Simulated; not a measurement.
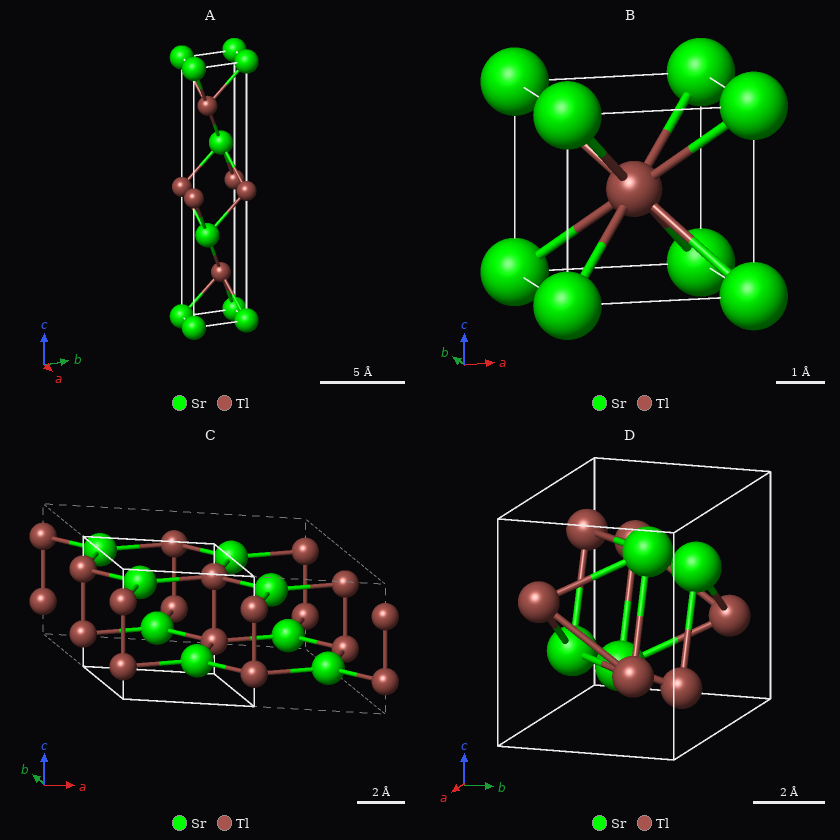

Four structures of SrTl, each relaxed to rest (conventional cells in solid outline, small ones repeated, each panel with its own scale). Method: DFT PBE, scalar-relativistic, plane waves, PAW, without spin polarisation.

Question: Give the type and space group of each panel.

Answer: A: 6 atoms a cell on a rhombohedral (trigonal R) lattice, R-3m; B: caesium chloride (CsCl, B2) type, Pm-3m; C: 4 atoms a cell on a primitive hexagonal lattice, P6_3/mmc; D: 8 atoms a cell on a primitive orthorhombic lattice, Pnma.

Question: Which of these is lowest in energy, and how far above it do the others lie?

Answer: B, then D (+34 meV/atom), A (+182 meV/atom) and C (+319 meV/atom), energies at zero smearing.

Question: Collect the results in a table.

Answer:
| panel | structure | E − E(lowest) (meV/atom) | volume (Å³/atom) | gap (eV) |
| --- | --- | --- | --- | --- |
| B | Pm-3m | 0 | 34.7 | metal |
| D | Pnma | 34 | 36.7 | metal |
| A | R-3m | 182 | 37.9 | metal |
| C | P6_3/mmc | 319 | 43.1 | metal |

Some of these may be structure types tried for this composition rather than known phases, and the most stable form need not be among them. Gaps are taken on the k-mesh, the band path or extra points of each run.

Wall time of the runs: PBE single point (2 atoms), 44 s; PBE cell relaxation (3 runs, 2 to 8 atoms), 2.4 to 4.8 min each. They ran on one thread of various Arm Neoverse and Intel Xeon processors. The times give a sense of scale, and aren't a controlled comparison. The hosts were shared, so the times are rough. The program was a development build.
